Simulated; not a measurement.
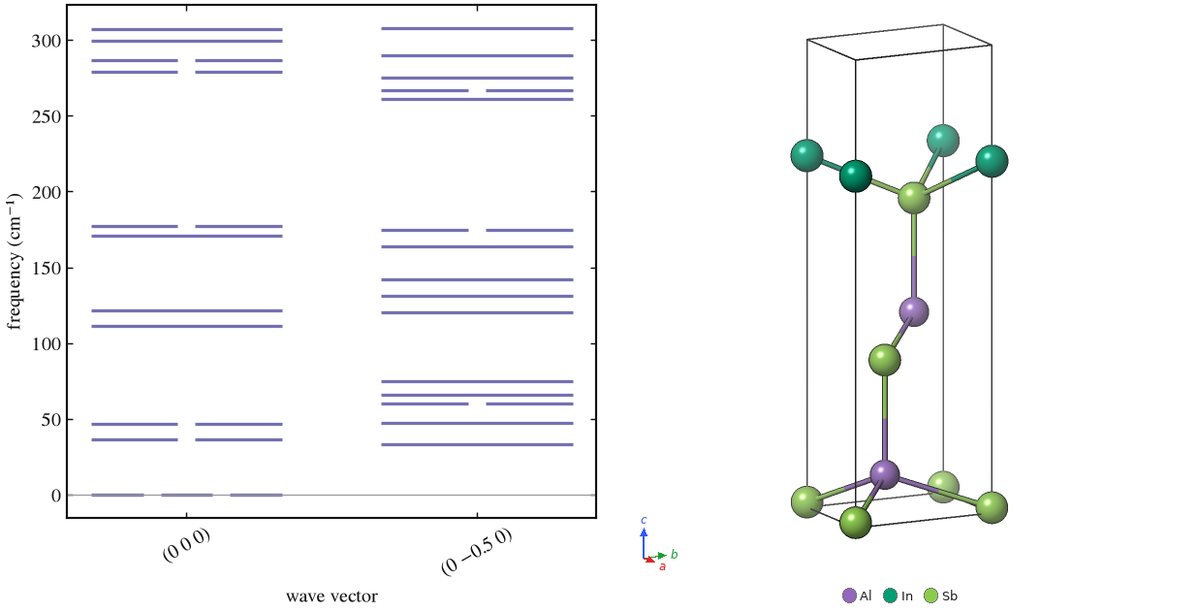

The figure shows the phonon frequencies at several wave vectors (in fractions of the reciprocal vectors of the given cell) for Al₂InSb₃, space group P3m1 (No. 156) (cell built by us, not taken from a database). Imaginary frequencies are drawn as negative. The cell is drawn beside the plot.

The given structure:
```yaml
crystal:
  lattice:
    - [4.49391, 0.00000, 0.00000]
    - [-2.24695, 3.89184, 0.00000]
    - [0.00000, 0.00000, 11.02698]
  atoms:
    - { symbol: Al, position: [0.33333, 0.66667, 0.41103] }
    - { symbol: Al, position: [0.66667, 0.33333, 0.08828] }
    - { symbol: In, position: [0.00000, 0.00000, 0.75165] }
    - { symbol: Sb, position: [0.00000, 0.00000, 0.01116] }
    - { symbol: Sb, position: [0.33333, 0.66667, 0.65450] }
    - { symbol: Sb, position: [0.66667, 0.33333, 0.33339] }
```

Method: harmonic phonon frequencies at the irreducible points of a q mesh with atoms at rest in the given cell, q in fractions of the reciprocal cell vectors, no long-range term at q = 0, imaginary frequencies are negative, the first points where there are many; plane waves with PAW datasets. Level: PBE, no spin polarisation.

```csv
setting,value
wave cutoff,420 eV
k mesh,12×12×4
occupations,fixed
pressure,0 GPa
phonon method,linear response
q mesh,2×2×1
```

**Is the structure dynamically stable by these modes?**

No frequency is imaginary, so the structure is stable to these displacements at the wave vectors computed.

**Where does the highest mode lie?**

The highest mode among the wave vectors computed lies at 307.7 cm⁻¹, at (0 −0.5 0) (at the zone centre itself the field of polar modes is left out).

Limits of the calculation: a crossing between the sampled k points may be missed; response not fully shown to be converged on the k mesh.

The computed values:

| at | frequency (cm⁻¹) |
| --- | --- |
| (0 0 0) | 0.0 |
| (0 0 0) | 0.0 |
| (0 0 0) | 0.0 |
| (0 0 0) | 36.3 |
| (0 0 0) | 36.3 |
| (0 0 0) | 46.4 |
| (0 0 0) | 46.4 |
| (0 0 0) | 111.4 |
| (0 0 0) | 121.7 |
| (0 0 0) | 171.0 |
| (0 0 0) | 177.5 |
| (0 0 0) | 177.5 |
| (0 0 0) | 279.0 |
| (0 0 0) | 279.0 |
| (0 0 0) | 286.9 |
| (0 0 0) | 286.9 |
| (0 0 0) | 299.4 |
| (0 0 0) | 307.4 |
| (0 −0.5 0) | 33.0 |
| (0 −0.5 0) | 47.6 |
| (0 −0.5 0) | 60.4 |
| (0 −0.5 0) | 63.8 |
| (0 −0.5 0) | 65.7 |
| (0 −0.5 0) | 75.1 |
| (0 −0.5 0) | 120.5 |
| (0 −0.5 0) | 131.1 |
| (0 −0.5 0) | 141.9 |
| (0 −0.5 0) | 163.5 |
| (0 −0.5 0) | 174.5 |
| (0 −0.5 0) | 177.2 |
| (0 −0.5 0) | 261.1 |
| (0 −0.5 0) | 267.1 |
| (0 −0.5 0) | 267.8 |
| (0 −0.5 0) | 274.8 |
| (0 −0.5 0) | 289.8 |
| (0 −0.5 0) | 307.7 |

Run time: the PBE phonon run behind this took 24 min of wall time on 4 threads of Arm Neoverse V2, with a peak memory of 5.1 GiB. Launch command: `dft run input.yaml --threads 4 --pin off --max-ram 8192MiB --backend cpu --events-out ev --progress --plain --runs-dir out`. The host was shared with other jobs. The program was a development build.
